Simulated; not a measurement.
System: ZnSe.

Method: relaxed lattice of one prototype by several density functionals, zero stress, symmetry kept, spin-unpolarised plane waves.

```
            setting              value
          prototype  h-MgO (five-fold)
      atoms in cell                  4
periodic directions                  3
```

Describe the result: the volume per atom by functional. The cases: r2SCAN; PBE; PBEsol.

PBEsol gives 22.162 Å³, r2SCAN 23.040 Å³ and PBE 23.793 Å³. The lattice constant a, in Å, is 4.151 for r2SCAN, 4.202 for PBE and 4.166 for PBEsol. The lattice constant c, in Å, is 6.175 for r2SCAN, 6.225 for PBE and 5.898 for PBEsol.

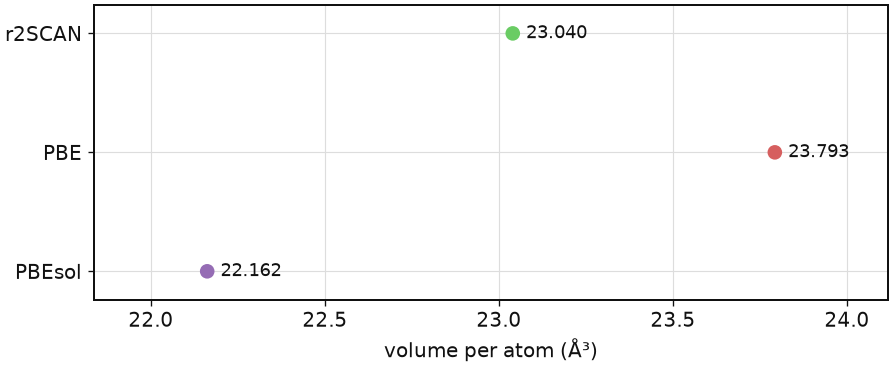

Timing: 3 timed runs behind this (inputs of 4 atoms) took 20 to 73 s of wall time each, on 2 threads of Intel Xeon at 2.5 GHz (Skylake/Cascade Lake). The hosts were shared, so the times are rough. The program was a development build.
